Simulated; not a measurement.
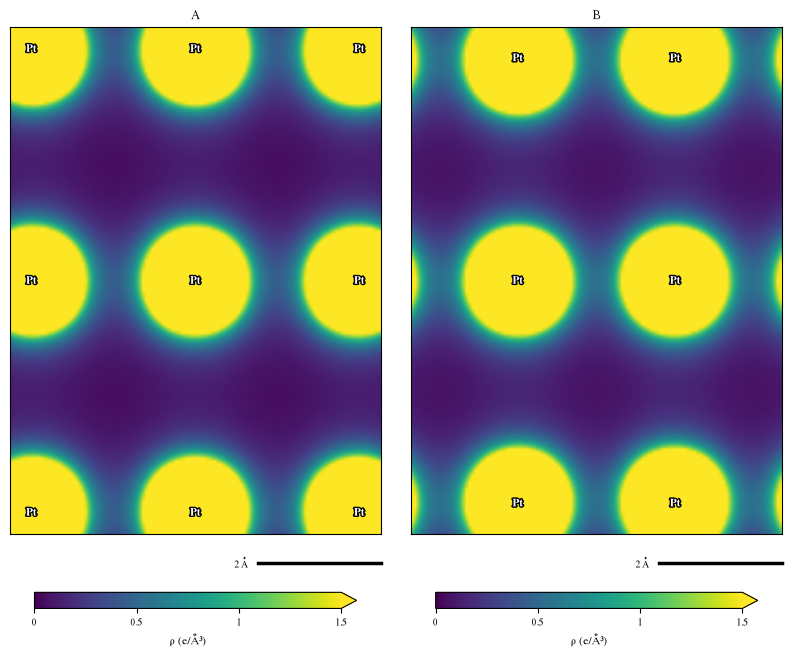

Pt. The valence charge density (pseudo) of two cells that differ in size, on the (101) plane of each (indices in the axes of the calculation cell), at one length scale and on one colour scale: A has 18.8 Å³ an atom and B 16.6.

Theory: DFT, PBE, plane waves (420 eV) with PAW, scalar-relativistic.

The density is the valence pseudo-density of a PAW calculation; it isn't the true density close to the nuclei.

The larger cell:

```
Pt
1.0
     2.65914    0.00000    0.00000
     0.00000    2.65914    0.00000
     0.00000    0.00000    2.65914
Pt
1
Direct
  0.00000 0.00000 0.00000
```

The smaller cell: a = 2.553 Å, b = 2.553 Å, c = 2.553 Å, α = 90.00°, β = 90.00°, γ = 90.00°.

Question: What changes from the larger cell to the smaller?

Answer: From the larger cell to the smaller, the shortest Pt–Pt contact goes from 2.66 to 2.55 Å, and the density at its midpoint from 0.45 to 0.56 e/Å³; the pressure goes from −7 to 19 GPa.

Run times: of two timed runs behind this (PBE equation of state), the shorter took 2.2 s of wall time and the longer 2.4 s, on 2 threads of Intel Xeon Platinum 8375C (Ice Lake). The hosts were shared, so the times are rough. The program was a development build.
